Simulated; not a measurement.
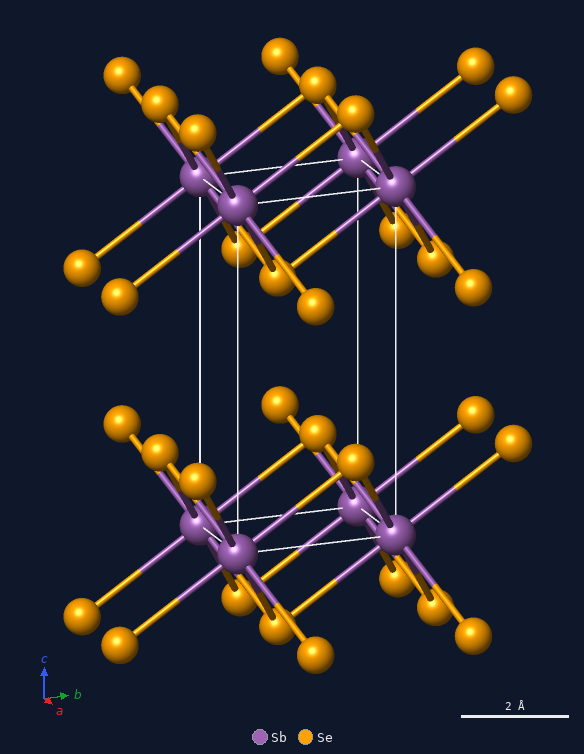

A ball-and-stick rendering, viewed slightly off an axis. The edges of the conventional unit cell are marked. A few atoms beyond the faces are included. Cell: a = 3.89 Å, b = 3.89 Å, c = 6.60 Å, α = 90.00°, β = 90.00°, γ = 120.00°.

It goes back to a structure type filled with these elements by a generator (whether the compound takes this form wasn't checked). Earlier steps of the study may have refined or changed the cell and positions. It went into a calculation with the program.

Characterise what is shown.

The structure is one of SbSe₂. It is primitive hexagonal, space group P-3m1 (No. 164). Structure type: cadmium iodide (CdI₂, 1T) type. It has 3 atoms to the cell (1 Sb, 2 Se). About every Sb there are six Se in an octahedral arrangement at about 2.8 Å. About every Se there are three Sb in a trigonal pyramidal arrangement at about 2.8 Å. The contacts within bonding distance build SbSe2 layers parallel to (001).

Run with DFT PBEsol, scalar-relativistic, plane waves, PAW and these settings: cutoff 420 eV, k-points on a 12×12×8 grid, Gaussian smearing of 0.1 eV, no spin polarisation.

What does the calculation say: metal or gapped?

No gap: in this calculation bands cross the Fermi level.

How are the electrons shared out in a Bader analysis?

Sb +0.99 e; Se -0.49 e.

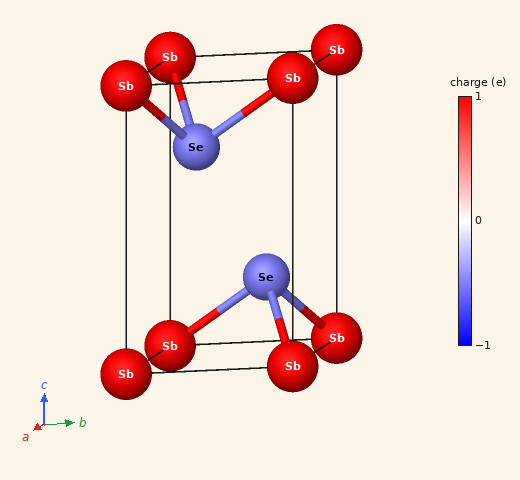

The atoms coloured by those charges. The run's cell of 3 atoms is drawn.

Has the structure come to rest?

No. The largest force is 0.19 eV/Å, on Se. The pressure is -2.5 GPa, so the cell would contract.

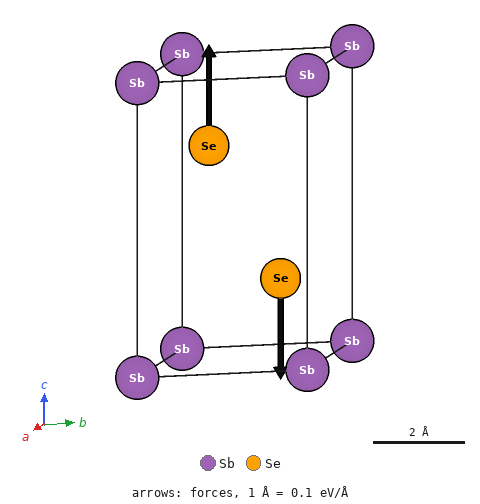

The forces as arrows. The run's cell of 3 atoms is drawn.

The PBEsol single point behind this (3 atoms in its input) took 66 s of wall time on one thread of Arm Neoverse V1, with a peak memory of 0.64 GiB. Launch command: `dft run input.yaml --threads 1 --pin off --max-ram 2560MiB --backend cpu --events-out ev --progress --plain --runs-dir out`. The host was shared, so the time is rough. The program was a development build.
